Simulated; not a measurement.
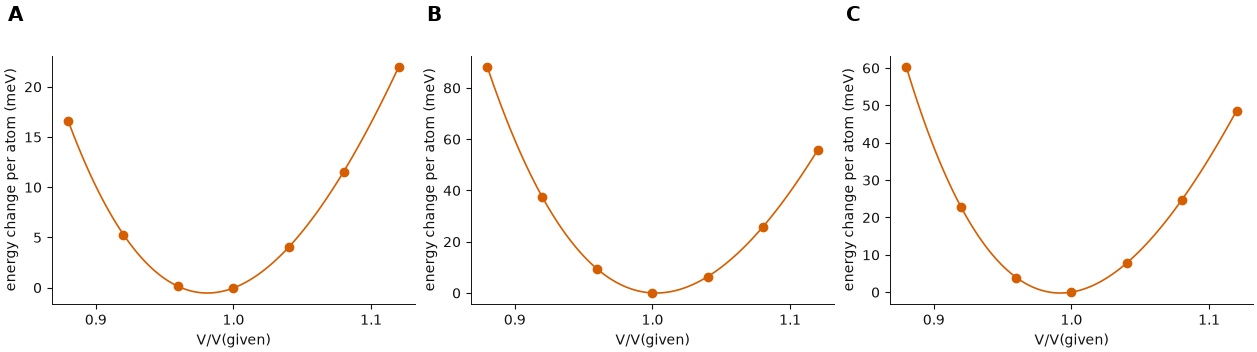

Each panel shows the energy change per atom against V/V(given) for one of these solids: B, Pm-3m (No. 221), 6.8 Å³/atom; Ca, Pm-3m (No. 221), 46.3 Å³/atom; Pb, P6_3/mmc (No. 194), 32.8 Å³/atom.

How it was computed, with an electronic-structure code: plane-wave DFT, scalar-relativistic PAW made under PBE with cores redone for the functional, no dispersion; the given relaxed cell is scaled uniformly, energy at zero smearing counts from the unscaled cell, pressure at the given Fermi-Dirac smearing is positive in compression. Level: revPBE, no spin polarisation.

Match the panels to the solids.

A is Ca (energy change per atom from 0.00 meV to 21.99 meV, V0 45.42 Å³/atom, B0 9.68 GPa); B is B (energy change per atom from 0.00 meV to 88.23 meV, V0 6.789 Å³/atom, B0 228 GPa); C is Pb (energy change per atom from 0.00 meV to 60.31 meV, V0 32.55 Å³/atom, B0 36.8 GPa).

Timing: 21 timed runs behind this (revPBE equation of state) needed 0.43 to 2.2 s of wall time each (median 0.77 s), on 2 threads of Arm Neoverse V2 or Intel Xeon Platinum 8488C (Sapphire Rapids). The hosts were shared, so the times are rough. The program was a development build.
